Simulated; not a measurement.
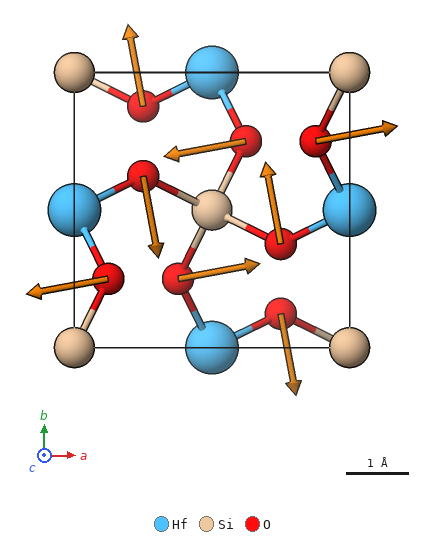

This is a relaxation of solid HfSiO4 (a generated structure, set up in I-4) (coarse preliminary run). The starting structure is drawn; orange arrows show the displacements (the part carried along by the change of the cell is left out), magnified 2 times.

Style: ball-and-stick. Shown: the conventional cell (2 times the calculation's cell), along the c axis. Lengths and directions refer to the drawn axes.

Theory: DFT PBE, scalar-relativistic, plane waves, PAW.

The input:
```yaml
crystal:
  lattice:
    - [-2.24196255, 2.24196255, 3.53569135]
    - [2.24196255, -2.24196255, 3.53569135]
    - [2.24196255, 2.24196255, -3.53569135]
  atoms:
    - { symbol: Hf, position: [0.25, 0.75, 0.5] }
    - { symbol: Si, position: [0.0, 0.0, 0.0] }
    - { symbol: O, position: [0.625, 0.75161999, 0.62661999] }
    - { symbol: O, position: [0.24838001, 0.875, 0.87338001] }
    - { symbol: O, position: [0.125, 0.99838001, 0.37338001] }
    - { symbol: O, position: [0.00161999, 0.375, 0.12661999] }
basis:
  ecutwfc: 420
kpoints:
  mp_grid: { grid: [6, 6, 6] }
hamiltonian:
  xc: pbe
scf:
  occupations: { method: gaussian, width: 0.1 }
  lower_state_search: "off"
output:
  forces: true
  stress: true
  eigenvalues: true
relax:
  adjacent_minimum: "off"
  f_tol: 0.04
  max_steps: 70
  cell: { stress_tol: 0.4 }
```

Launched with:
```bash
dft run input.yaml --threads 1 --pin off --max-ram 2560MiB --backend cpu --events-out ev --progress --plain --runs-dir out
```

Question: What happened in the run?

Answer: After 14 accepted moves (18 points after the start) the energy has fallen by 3559 meV per atom. Largest force component: 19 eV/Å at the start, 0.0093 eV/Å at the end. Pressure: 174.52 GPa at the start and 0.07 GPa at the end. The SCF was repeated 4 times at an unchanged geometry on a basis and grid sized afresh for the cell, which shifted the energy by 91.0 meV per atom at most. The largest moves relative to the cell, 0.69 Å, are those of O3, O4, O5 and O6. O4 goes roughly along [1 −3 0]. Si and Hf stay in place. Cell: a = b 4.484 → 5.830 Å (+30.0 %), c 7.071 → 8.268 Å (+16.9 %). Volume +97.6 %. Among the contacts that change: Hf1–Si2 2.855 → 3.573 Å, Hf1–O3 1.531 → 1.942 Å, Si2–O3 1.531 → 1.632 Å. Bond angles that change, for instance: Hf1–O5–Si2 137.6° → 177.2°. The space group stays I-4 (No. 82).

Run time: the PBE cell relaxation behind this (6 atoms in its input) took 8.9 min of wall time on one thread of Intel Xeon at 2.5 GHz (Skylake/Cascade Lake), with a peak memory of 0.47 GiB. The host was shared, and the program was a development build.
